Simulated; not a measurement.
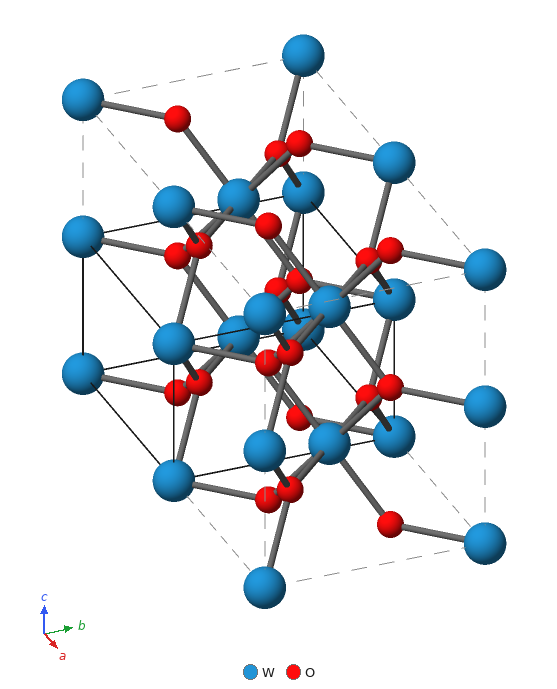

Ball-and-stick representation of a periodic structure, projected from a general direction. The solid frame is a single conventional unit cell within a 2×1×2 block.

WO2, space group P4_2/mnm (No. 136), a = 4.70 Å, b = 4.70 Å, c = 3.09 Å, α = 90.00°, β = 90.00°, γ = 90.00°.

Level of theory and settings: unnamed code, DFT, PAW plane waves, PBE, E_cut = 420 eV, k-grid 5×5×8, Fermi-Dirac smearing of 0.018 eV, collinear spins.

Question: What is the band gap, if any?

Answer: No gap: in this calculation bands cross the Fermi level.

Question: What is the computed pressure?

Answer: The computed pressure is 3.2 GPa (compressed: it would expand). The stress isn't hydrostatic: its largest component is 8.2 GPa in size.

The structure is a generated cell, made by putting these elements into a known structure type (the compound may or may not exist in this form); no relaxation was done. A calculation with the program used it as input.

At this level of theory the cell isn't at rest (force components up to 1.0 eV/Å), so its distances can differ from those at equilibrium, the more so the softer the solid.

The run behind this (6 atoms in its input) took 90 s (wall time) on one thread (processor not recorded). The program was a development build.
